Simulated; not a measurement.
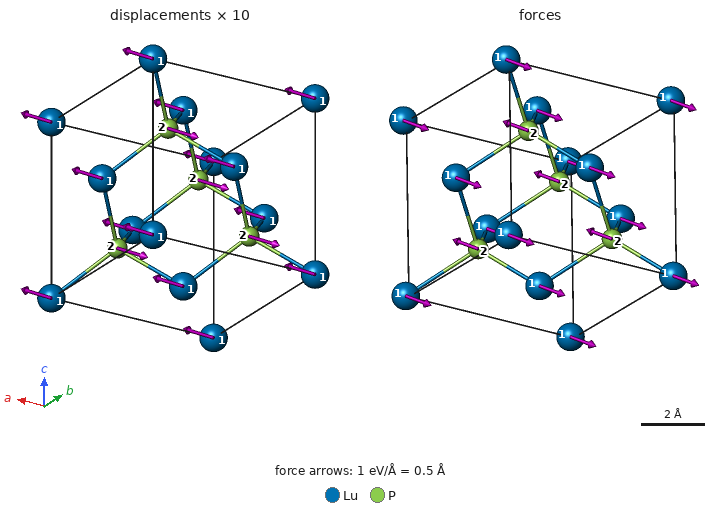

Left: crystalline LuP (built on the zincblende type), with purple arrows for the displacements applied to it (without the part that the change of the cell carries along). Right: the displaced structure with the computed forces. Besides, the cell is strained by +2.1 % along [2 −1 1], −1.0 % along [1 −1 −3], −2.5 % roughly along [2 3 0] (volume −1.4 %). Style: ball-and-stick. Shown: the conventional cell (4 times the calculation's cell), from a free direction. Lengths and directions refer to the drawn axes.

Level of theory: DFT PBE, scalar-relativistic, plane waves, PAW. Set-up: plane-wave cutoff 420 eV; k-point mesh 10 × 10 × 10; occupations gaussian; smearing width 0.05 eV; no spin polarisation.

Q: Describe the distortion and the response.

A: Atoms are displaced by 0.13 Å relative to the cell: Lu1 0.13 Å along [1 −2 1], P2 0.13 Å along [−1 2 −1]. No relaxation follows. It costs 107 meV per atom. Pressure: 0.0 GPa before, 1.6 GPa after. The principal stresses (compression positive) are 8.2 GPa along [2 −1 2], −0.7 GPa roughly along [1 3 1], −2.7 GPa roughly along [1 0 −1]. The largest forces, 2.1 eV/Å, act on Lu1 and P2; on Lu1 it points along [−2 3 −2]. The forces point straight back along the displacements (cosine −0.98). The gap on the k-mesh: 1.69 eV before, 1.46 eV after. Among the bonded contacts that change: Lu–P 2.668 → 2.465 to 2.781 Å. The space group (tolerance 0.01 Å) goes from F-43m (No. 216) to P1 (No. 1).

Of two timed runs behind this (PBE single point; inputs of 2 atoms), the shorter needed 3.1 s of wall time and the longer 36 s, on 2 threads of Arm Neoverse V1. Launch command: `dft run input.yaml --threads 2 --pin off --max-ram 2662MiB --backend cpu --events-out ev --progress --plain --runs-dir out`. The hosts were shared, and the program was a development build.
